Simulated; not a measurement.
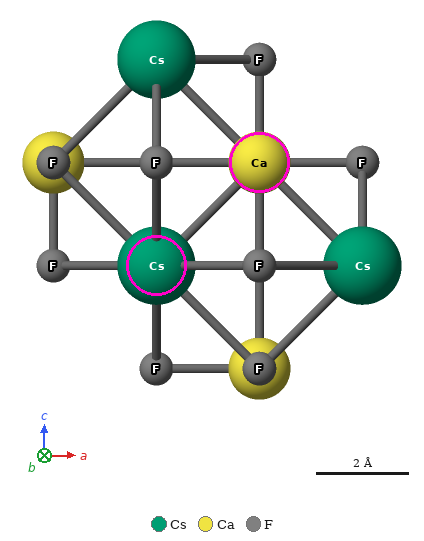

Perfect CsCaF₃. Style: ball-and-stick. Shown: the atoms within 4.6 Å of one point, along the b axis.

Computed with DFT, PBEsol, PAW, plane waves. Set-up: plane-wave cutoff 420 eV; k-point mesh 1 × 1 × 1; mesh shifted by (0.25, 0.25, 0.25); no spin polarisation. Fermi-Dirac smearing of 0.01 eV. The axes drawn are those of the host's conventional cell.

A calcium atom is replaced by caesium and a caesium atom is replaced by calcium, the two sites 3.9 Å apart at the ringed places, in charge state 0. The supercell has 40 sites, and the atoms are relaxed at the host's cell.

> How do the neighbours respond?

In the host the Ca atom has 6 F at 2.25 Å; the Cs atom ends with 6 F at 2.59 to 2.79 Å. In the host the Cs atom has 12 F at 3.18 Å; the Ca atom ends with 6 F at 2.17 to 2.51 Å. Of the host's atoms, a fluorine atom moves furthest from its site, by 1.26 Å. The Cs atom itself moves about 0.42 Å from where it was put, the exact value depending on how a shift of the host is counted. The Ca atom itself moves about 0.76 Å from where it was put, the exact value depending on how a shift of the host is counted.

The relaxed defect, seen from the same direction:

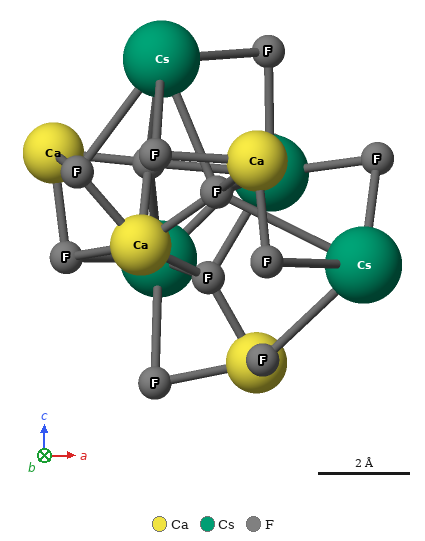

The PBEsol relaxation behind this (40 atoms in its input) needed 55 s of wall time on 8 threads of Intel Xeon 6975P-C. Command: `dft run in.yaml --threads 8 --pin off --max-ram 13300MiB --runs-dir r --events-out ev --progress --plain`. The machine was shared with other jobs. The program was a development build.
